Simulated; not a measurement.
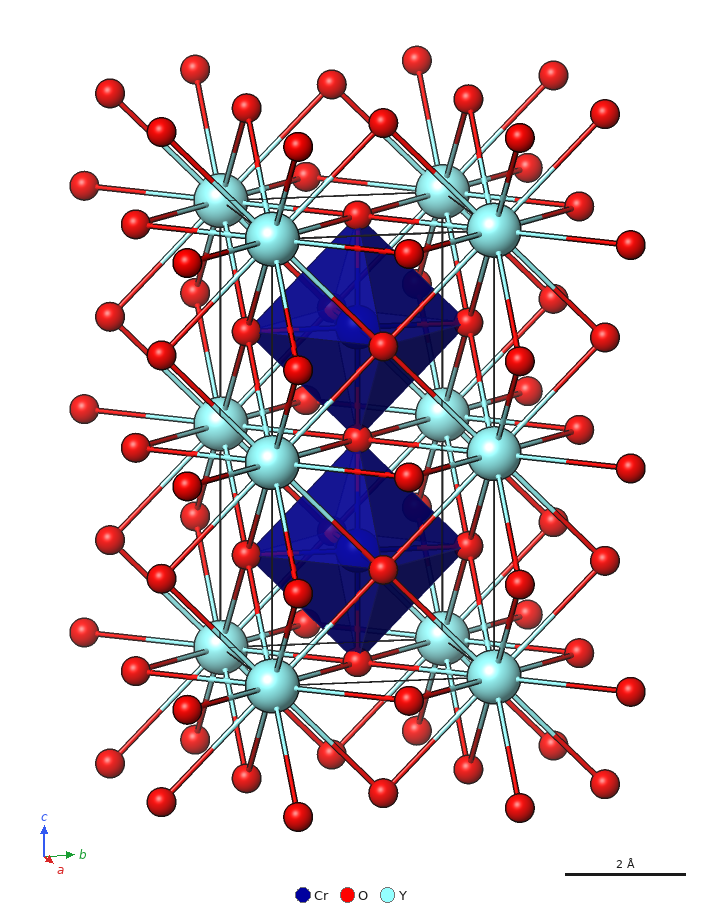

Shown here is a polyhedral view of the crystal, taken slightly off an axis. The lines enclose the unit cell; boundary atoms appear with their images. Some atoms of the next cells are drawn as well. Cell: a = 3.82 Å, b = 3.82 Å, c = 7.61 Å, α = 90.00°, β = 90.00°, γ = 90.00°.

It goes back to a generated cell, made by putting these elements into a known structure type (the compound may or may not exist in this form). What is shown is the relaxed result from the program, DFT, PAW plane waves, r2SCAN+U.

Summary of the structure:

Answer. Chemical formula YCrO3. Strictly the space group is P4/mmm (No. 123, within 0.01 Å). It is a distorted form of a primitive cubic structure, space group Pm-3m (No. 221) within 0.25 Å: cubic perovskite. In the cell are 2 Y, 2 Cr, 6 O, which makes 2 formula units. The polyhedra are CrO6 octahedra; they share corners. Cr bonds to six O in an octahedral arrangement at about 1.9 Å. O bonds to four Y and two Cr in a distorted octahedral arrangement (about 2.7 Å to Y, 1.9 Å to Cr). Each Y atom is coordinated by twelve O in a cuboctahedral arrangement at about 2.7 Å. The bonds build a three-dimensional framework.

Level of theory and settings: DFT, PAW plane waves, r2SCAN+U, a basis cut at 500 eV, a 6×6×3 mesh of k-points, Fermi-Dirac smearing of 0.066 eV, U_eff = 4.89 eV on Cr d, collinear spins.

Which atoms carry magnetic moments in this run, and how do they order?

Answer. The state reached is antiferromagnetic. Sizes: Cr 2.4 μB; net moment 0.0 μB in the run's cell of 10 atoms.

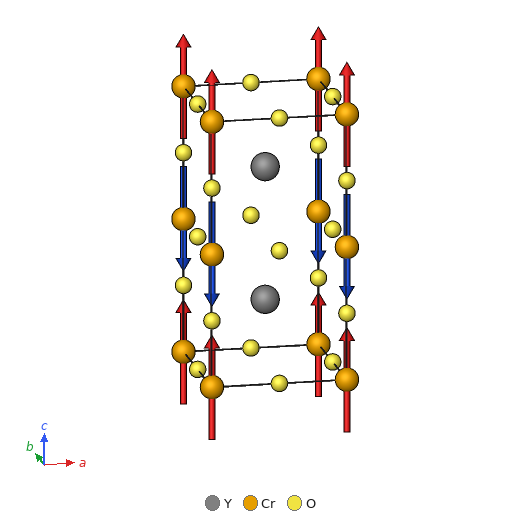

Site moments above 0.25 μB as arrows, small induced ones on non-metal atoms left out (red along the largest or up, blue against, purple across). The run's cell of 10 atoms is drawn, so axes and origin can differ from the first picture.

Classify it as metallic or gapped, with the value.

Answer. An insulator at this level, with a gap of 3.04 eV on the k-mesh.

List the Bader charges.

Answer. Y +2.27 e; Cr +1.95 e; O -1.41 e.

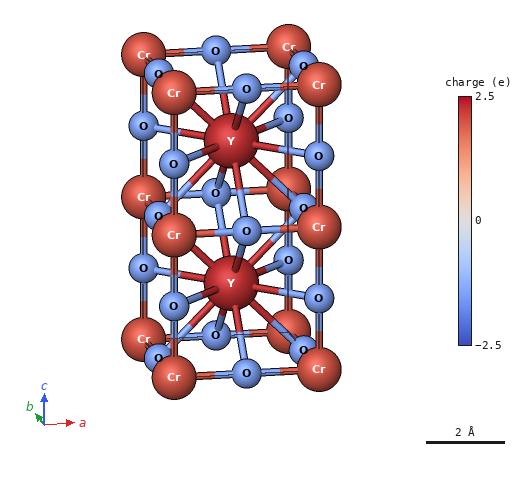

The atoms coloured by those charges. The run's cell of 10 atoms is drawn, so axes and origin can differ from the first picture.

Are forces and stress small enough to call this relaxed?

Answer. Yes. All forces vanish to within 0.01 eV/Å. The pressure is 0.0 GPa, close to zero.

The run behind this (10 atoms in its input) took 90 s of wall time on 2 threads (processor not recorded). The command was `dft run input.yaml --threads 2 --pin off --max-ram 4096MiB --backend cpu --events-out ev --progress --plain --runs-dir out`. The program was a development build.
